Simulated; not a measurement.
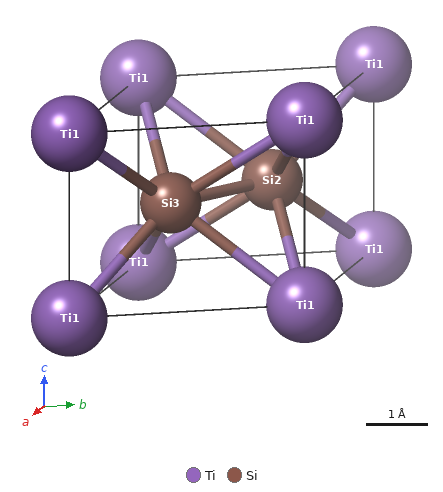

**Figure 1.** The structure as given in the input (ball-and-stick view of the cell of the calculation, seen slightly off an axis; atoms are numbered from 1 in the order of the input). Near neighbours in the crystal (not all of them lie inside the picture): Ti has 12 Si at 2.81 Å; Si has 3 Si at 2.32 Å and 6 Ti at 2.81 Å.

# What a change does: single-point calculation on TiSi₂

System: TiSi₂ (3 atoms in the cell).
Method of run 1: DFT PBE, scalar-relativistic, plane waves, PAW, spin-polarised.

The structure was made by a generator, so it may or may not be a known phase. Text and figures count atoms from 1; the logs count them from 0 in places.

**Input, run 1**
```yaml
crystal:
  lattice:
    - [4.0153492817, 0.0, 0.0]
    - [-2.0076746409, 3.477394483, 0.0]
    - [0.0, 0.0, 3.1586447397]
  atoms:
    - { symbol: Ti, position: [0.0, 0.0, 0.0], spin: 1.0 }
    - { symbol: Si, position: [0.3333333333, 0.6666666667, 0.5] }
    - { symbol: Si, position: [0.6666666667, 0.3333333333, 0.5] }
basis:
  ecutwfc: 420
kpoints:
  mp_grid: { grid: [6, 6, 6] }
hamiltonian:
  xc: pbe
scf:
  occupations: { method: gaussian, width: 0.1 }
  lower_state_search: "off"
output:
  forces: true
  stress: true
  eigenvalues: true
  populations: true
magnetization:
  spin_polarized: true
```

Launched with:
```bash
dft run input.yaml --threads 1 --pin off --max-ram 2048MiB --backend cpu --events-out ev --progress --plain --runs-dir out
```

Hardware: 1 thread of Arm Neoverse V1, 24 GiB of memory available, shared host.

**Output, shortened to warnings, some set-up lines, iterations and results (run 1)**
```
WARN: the starting moments were not kept: the SCF closed with an absolute magnetisation of 2.3e-6 μB, where they sum to 1 μB in size (1 site). That is at most 0.1 of that sum. Measured as dr2_m measures the in/out step, that magnetisation stands 7.4e-13 eV from none, at or under the dr2_threshold of 1.0e-7 eV: it is no larger than a step whose dr2_m would equal this threshold. The system may hold …
Basis set: ecut = 420 eV, 887 PW (Γ), exchange–correlation on 54×54×48 points (8 copies of the dense FFT grid, shifted against one another)
Symmetry: 24 space group operations
k-points: 28 of 216
Initial density: superposition of atomic densities (chi_scale 0.1, normalization cell)
[...]
SCF iter   1: F=—  HF=-3771.575359 eV  |F-HF|=—  |Δ(HF+E_count)|=         —  Δρ=4.55e-2 (↑4.55e-2 ↓1.88e-2)  dr2=1.09e0  dr2_m=2.94e-1  M=0.555 μB ∫|m|=0.556 μB  β_m=0.30  …
SCF iter   2: F=—  HF=-3771.443935 eV  |F-HF|=—  |Δ(HF+E_count)|=   1.31e-1  Δρ=2.45e-2 (↑2.45e-2 ↓2.01e-2)  dr2=2.47e-1  dr2_m=1.50e-1  M=0.496 μB ∫|m|=0.502 μB  β_m=0.30  …
SCF iter   3: F=—  HF=-3771.409439 eV  |F-HF|=—  |Δ(HF+E_count)|=   3.45e-2  Δρ=1.94e-2 (↑1.94e-2 ↓1.44e-2)  dr2=9.03e-2  dr2_m=9.86e-2  M=0.432 μB ∫|m|=0.440 μB  β_m=0.30  …
SCF iter   4: F=—  HF=-3771.404567 eV  |F-HF|=—  |Δ(HF+E_count)|=   4.87e-3  Δρ=1.39e-2 (↑1.18e-2 ↓1.39e-2)  dr2=4.05e-3  dr2_m=6.57e-2  M=0.348 μB ∫|m|=0.366 μB  β_m=0.30  …
SCF iter   5: F=—  HF=-3771.415746 eV  |F-HF|=—  |Δ(HF+E_count)|=   1.12e-2  Δρ=1.15e-2 (↑1.15e-2 ↓1.03e-2)  dr2=1.23e-3  dr2_m=4.77e-2  M=0.293 μB ∫|m|=0.309 μB  β_m=0.30  …
[... 10 lines ...]
SCF iter  16: F=-3771.443582 eV  HF=-3771.443582 eV  |F-HF|=5.40e-9  |Δ(HF+E_count)|=   1.22e-7  Δρ=3.68e-6 (↑2.62e-6 ↓3.68e-6)  dr2=1.51e-9  dr2_m=3.62e-9  M=0.000 μB …
SCF iter  17: F=-3771.443582 eV  HF=-3771.443582 eV  |F-HF|=2.67e-10  |Δ(HF+E_count)|=   9.79e-9  Δρ=8.53e-7 (↑8.53e-7 ↓5.32e-7)  dr2=6.17e-10  dr2_m=1.26e-10  M=0.000 μB …
SCF iter  18: F=-3771.443582 eV  HF=-3771.443582 eV  |F-HF|=2.46e-11  |Δ(HF+E_count)|=  2.09e-11  Δρ=3.06e-7 (↑2.34e-7 ↓3.06e-7)  dr2=2.27e-11  dr2_m=2.49e-11  M=0.000 μB …
SCF iter  19: F=-3771.443582 eV  HF=-3771.443582 eV  |F-HF|=1.82e-12  |Δ(HF+E_count)|=  5.46e-11  Δρ=8.87e-8 (↑8.87e-8 ↓5.76e-8)  dr2=1.65e-12  dr2_m=1.65e-12  M=0.000 μB …
SCF 1 converged in 19 iterations: F = -3771.443582 eV  dr2 = 1.65e-12
SCF converged after 19 iterations
Magnetization: 0.0000 μB (10.0000 up, 10.0000 down)
Absolute magnetization: 0.0000 μB (∫|ρ↑−ρ↓|, with the PAW one-centre terms)
Spin contamination: 0.0000 ħ² per cell (⟨S²⟩ above its minimum at these occupations)
Per-site moments (μB) at R_I (Å): [(3.293960369619144e-7, 1.1571049574975663), (2.8655893396004973e-7, 0.9562834828277221), (2.8655893391122903e-7, 0.9562834828277221)]
Free energy (F): -3771.443582 eV
Harris-Foulkes:  -3771.443582 eV  (|F-HF|=1.82e-12)
Internal energy: -3771.430957 eV  (E = F + TS)
E sigma→0 (E₀):  -3771.437270 eV
Entropy (-TS):   -0.012625 eV (-4.208 meV/atom)
Fermi energy:    12.756946 eV
--- Per-component energies (eV) ---
  E_band       = -121.335328
  E_kinetic    = 359.593128
  E_local      = -1024.629271  (includes V_loc(G=0)·N_el)
  E_nonlocal   = 60.098264
  E_hartree    = 439.850872
  E_xc         = -210.774832
  E_vxc        = -219.471051  (∫ρ·V_xc dr)
  E_paw        = -2073.652476  (= ΣΔE_a)
  E_vpaw       = -176.628305  (= ΣTr[D̂ρ^β])
  E_aug_tail   = 0.000125  (compensation charges beyond the density's cutoff)
  E_ewald      = -1321.916766
  E_smearing   = -0.012625  (= −TS)
  E_closure    = 0.000000  (closes the sum)
  Σ components = -3771.443582   (vs F -3771.443582, Δ=0.00e0)
--- Forces (eV/Å), atoms counted from 1 ---
  atom   1  Ti    -0.00000000     0.00000000     0.00000000
  atom   2  Si    -0.00000000    -0.00000000    -0.00000000
  atom   3  Si     0.00000000     0.00000000     0.00000000
  max |Σ_I F_I| component: 3.70e-17 eV/Å
--- Stress (GPa, compression-positive) ---
        0.363905       0.000000       0.000000
        0.000000       0.363905      -0.000000
        0.000000      -0.000000       0.372132
  P = ⅓ Tr σ = 0.3666 GPa (3.666 kbar)
--- Löwdin populations: 3 sites ---
  site symbol       q [e]    m [muB]
     0     Ti     11.4903     0.0000
     1     Si      4.1223     0.0000
     2     Si      4.1223     0.0000
  spilling = 0.013253 (of n_electrons = 20.000000)
```

The input of run 2 differs as follows (lines with − go, lines with + come):
```diff
-    - [4.0153492817, 0.0, 0.0]
-    - [-2.0076746409, 3.477394483, 0.0]
-    - [0.0, 0.0, 3.1586447397]
+    - [3.79993029, 0.0, 0.0]
+    - [-1.89996515, 3.29083617, 0.0]
+    - [0.0, 0.0, 3.59331471]
-    - { symbol: Ti, position: [0.0, 0.0, 0.0], spin: 1.0 }
-    - { symbol: Si, position: [0.3333333333, 0.6666666667, 0.5] }
-    - { symbol: Si, position: [0.6666666667, 0.3333333333, 0.5] }
+    - { symbol: Ti, position: [0.0, 0.0, 0.0] }
+    - { symbol: Si, position: [0.33333333, 0.66666667, 0.5] }
+    - { symbol: Si, position: [0.66666667, 0.33333333, 0.5] }
-  populations: true
-magnetization:
-  spin_polarized: true
```

Predict how the results change.

With the same functional and potentials, run 2 lies 92.0 meV per atom higher. The pressure goes from 0.37 to 5.75 GPa. The volume per atom goes from 14.70 to 14.98 Å³. The SCF takes 7 iterations against 19. The plane waves at Γ go from 887 to 877. The two runs start from different initial densities, which also moves the count.

**Output, shortened to warnings, some set-up lines, iterations and results (run 2)**
```
Basis set: ecut = 420 eV, 877 PW (Γ), exchange–correlation on 54×54×50 points (8 copies of the dense FFT grid, shifted against one another)
Symmetry: 24 space group operations
k-points: 28 of 216
Initial density: superposition of atomic densities (neutral atoms: chi_scale 0, normalization atom), corrected by the library's trained network
[...]
SCF iter   1: F=—  HF=-3771.169926 eV  |F-HF|=—  |Δ(HF+E_count)|=         —  Δρ=3.73e-3  dr2=8.00e-3  ethr=1.77e-3  ⟨swp⟩=5.0  Hψ=2201  notcnv=0
SCF iter   2: F=—  HF=-3771.168522 eV  |F-HF|=—  |Δ(HF+E_count)|=   1.40e-3  Δρ=2.42e-3  dr2=4.42e-3  ethr=4.00e-5  ⟨swp⟩=1.0  Hψ=616  notcnv=0
SCF iter   3: F=—  HF=-3771.167804 eV  |F-HF|=—  |Δ(HF+E_count)|=   7.18e-4  Δρ=1.02e-3  dr2=7.56e-4  ethr=2.21e-5  ⟨swp⟩=2.0  Hψ=562  notcnv=0
SCF iter   4: F=—  HF=-3771.167650 eV  |F-HF|=—  |Δ(HF+E_count)|=   1.54e-4  Δρ=2.10e-4  dr2=3.26e-5  ethr=3.78e-6  ⟨swp⟩=1.8  Hψ=462  notcnv=0
SCF iter   5: F=—  HF=-3771.167649 eV  |F-HF|=—  |Δ(HF+E_count)|=   6.34e-7  Δρ=2.91e-5  dr2=4.25e-7  ethr=1.63e-7  ⟨swp⟩=2.1  Hψ=481  notcnv=0
SCF iter   6: F=—  HF=-3771.167649 eV  |F-HF|=—  |Δ(HF+E_count)|=   1.65e-8  Δρ=1.15e-5  dr2=1.04e-7  ethr=5.00e-10  ⟨swp⟩=5.1  Hψ=1682  notcnv=0
SCF iter   7: F=-3771.167649 eV  HF=-3771.167649 eV  |F-HF|=1.56e-9  |Δ(HF+E_count)|=   1.61e-8  Δρ=1.82e-6  dr2=1.89e-9  ethr=5.00e-10  ⟨swp⟩=4.0  Hψ=1131  notcnv=0
SCF 1 converged in 7 iterations: F = -3771.167649 eV  dr2 = 1.89e-9
SCF converged after 7 iterations
Free energy (F): -3771.167649 eV
Harris-Foulkes:  -3771.167649 eV  (|F-HF|=1.56e-9)
Internal energy: -3771.151621 eV  (E = F + TS)
E sigma→0 (E₀):  -3771.159635 eV
Entropy (-TS):   -0.016029 eV (-5.343 meV/atom)
Fermi energy:    12.562015 eV
--- Per-component energies (eV) ---
  E_band       = -129.884187
  E_kinetic    = 360.852057
  E_local      = -1026.548467  (includes V_loc(G=0)·N_el)
  E_nonlocal   = 61.890775
  E_hartree    = 435.426126
  E_xc         = -211.198853
  E_vxc        = -219.966119  (∫ρ·V_xc dr)
  E_paw        = -2074.101127  (= ΣΔE_a)
  E_vpaw       = -176.966222  (= ΣTr[D̂ρ^β])
  E_aug_tail   = 0.000146  (compensation charges beyond the density's cutoff)
  E_ewald      = -1317.472277
  E_smearing   = -0.016029  (= −TS)
  E_closure    = 0.000000  (closes the sum)
  Σ components = -3771.167649   (vs F -3771.167649, Δ=0.00e0)
--- Forces (eV/Å), atoms counted from 1 ---
  atom   1  Ti     0.00000000     0.00000000     0.00000000
  atom   2  Si     0.00000000     0.00000000     0.00000000
  atom   3  Si    -0.00000000    -0.00000000     0.00000000
  max |Σ_I F_I| component: 9.25e-18 eV/Å
--- Stress (GPa, compression-positive) ---
       12.573048      -0.000000       0.000000
       -0.000000      12.573048       0.000000
        0.000000       0.000000      -7.901901
  P = ⅓ Tr σ = 5.7481 GPa (57.481 kbar)
```

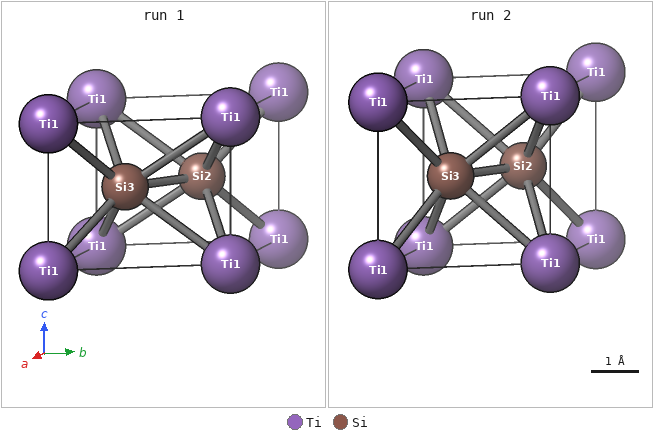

**Figure 2.** The two input geometries at one scale (ball-and-stick view of the cell of the calculation, seen slightly off an axis). The atoms keep their places relative to the cell (all moves are under 0.005 Å). The volume changes by +1.9 %, with a = b 4.015 → 3.800 Å (−5.4 %), c 3.159 → 3.593 Å (+13.8 %). Among the contacts that change: Si2–Si3 2.318 → 2.194 Å, Ti1–Si2 2.805 → 2.836 Å.

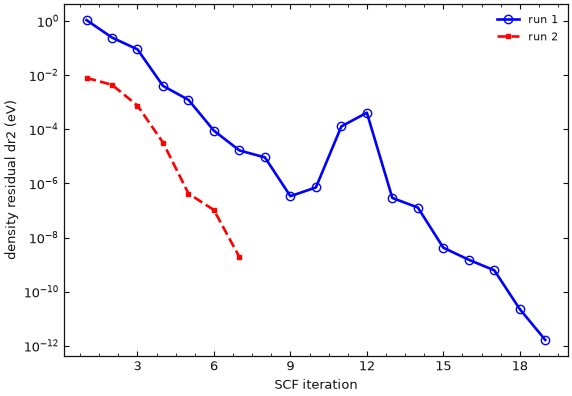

**Figure 3.** Convergence of the two runs: density residual dr2 against the SCF iteration. Run 1 takes 19 iterations in all, and run 2 takes 7.

**The two runs side by side**

| quantity | run 1 | run 2 |
| --- | --- | --- |
| outcome | converged | converged |
| free energy per atom (eV) | −1257.1479 | −1257.0559 |
| energy per atom, smearing taken to zero (eV) | −1257.1458 | −1257.0532 |
| gap on the mesh (eV) | 0.00 | 0.00 |
| net moment of the cell (μB) | 0.00 | – |
| absolute moment of the cell (μB) | 0.00 | – |
| pressure (GPa) | 0.37 | 5.75 |
| volume per atom (Å³) | 14.70 | 14.98 |
| largest force (eV/Å) | 0.000 | 0.000 |
| SCF iterations | 19 | 7 |
| irreducible k-points | 28 | 28 |
| plane waves at Γ | 887 | 877 |
| wall time (shared host) | 5.8 s | 1.4 s |

For run 1: Warnings: some starting moments were not kept.
